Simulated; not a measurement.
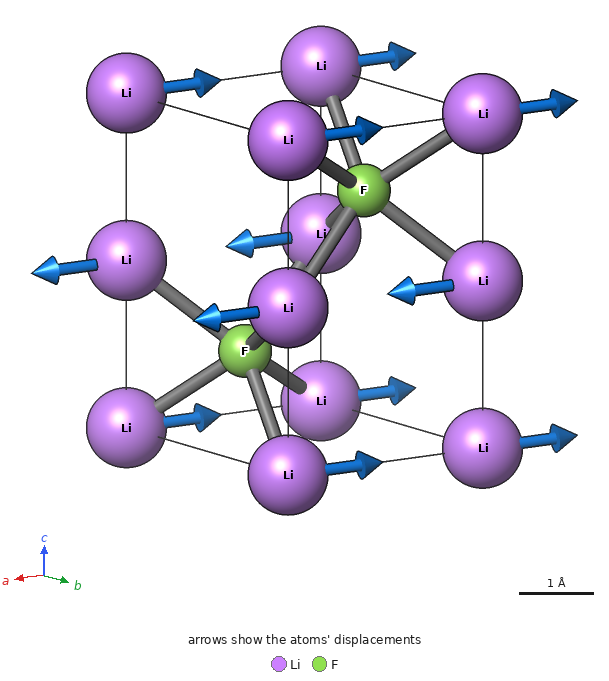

The lowest optical mode of crystalline LiF (a generated structure), space group P6₃/mmc (No. 194), at the zone centre. The blue arrows give the relative displacements of the atoms. A ball-and-stick model of the cell of the calculation, seen from a free direction.

Computed with DFT PBE, scalar-relativistic, plane waves, PAW. Set-up: plane-wave cutoff 420 eV; k-point mesh 12 × 12 × 6; occupations fixed; no spin polarisation.

Frequencies are those without the non-analytic (LO–TO) term.

Question: Is this crystal at a minimum with respect to the drawn distortion?

Answer: Yes: this softest mode has a real frequency, and so have all others here. That speaks for this wave vector alone: the rest of the zone isn't judged here. This is the E₂u mode (doubly degenerate; one member of the set is drawn) at 164 cm⁻¹, the lowest optical level, silent by symmetry (neither infrared- nor Raman-active). The F atoms stay at rest; atoms of one kind move against one another, with no net shift of their sublattice.

The PBE phonon run behind this took 1.9 min of wall time on one thread of AMD EPYC 9R45 (Zen 5), with a peak memory of 1 GiB. Launch command: `dft run input.yaml --threads 1 --pin off --max-ram 2560MiB --backend cpu --events-out ev --progress --plain --runs-dir out`. The host was shared with other jobs. The program was a development build.
